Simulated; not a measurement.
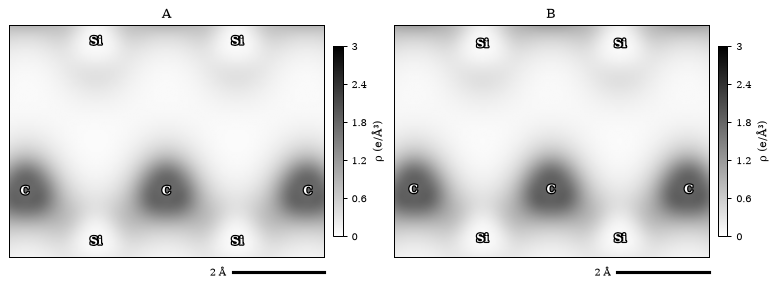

SiC. The valence pseudo-density of two cells that differ in size, on the (101̄) plane of each (indices in the axes of the calculation cell), at one length scale and on one colour scale: A has 10.6 Å³ an atom and B 9.7.

Method: DFT, PBE, plane-wave PAW, default files, scalar-relativistic, frozen cores.

In a PAW calculation such maps are meaningful between the atoms, not at the nuclei.

The larger cell:

```cif
data_structure
_symmetry_space_group_name_H-M 'P 1'
_symmetry_Int_Tables_number 1
_cell_length_a 3.1020
_cell_length_b 3.1020
_cell_length_c 3.1020
_cell_angle_alpha 60.000
_cell_angle_beta 60.000
_cell_angle_gamma 60.000
_cell_volume 21.11
loop_
_atom_site_label
_atom_site_type_symbol
_atom_site_fract_x
_atom_site_fract_y
_atom_site_fract_z
_atom_site_occupancy
Si1 Si 0.00000 0.00000 0.00000 1
C1 C 0.25000 0.25000 0.25000 1
```

The smaller cell: a = 3.019 Å, b = 3.019 Å, c = 3.019 Å, α = 60.00°, β = 60.00°, γ = 60.00°.

What changes from the larger cell to the smaller?

Answer. From the larger cell to the smaller, Si–C goes from 1.90 to 1.85 Å, and the density at its midpoint from 0.87 to 0.94 e/Å³; the pressure goes from −1.0 to 19 GPa; the Kohn–Sham gap goes from 1.4 eV to 1.3 eV.

Of two timed runs behind this (inputs of 2 atoms), the shorter took 9.8 s of wall time and the longer 11 s, on one thread of Intel Xeon at 2.5 GHz (Skylake/Cascade Lake). Launch command: `dft run input.yaml --threads 1 --pin off --max-ram 3072MiB --backend cpu --events-out ev --progress --plain --runs-dir out`. The hosts were shared with other jobs. The program was a development build.
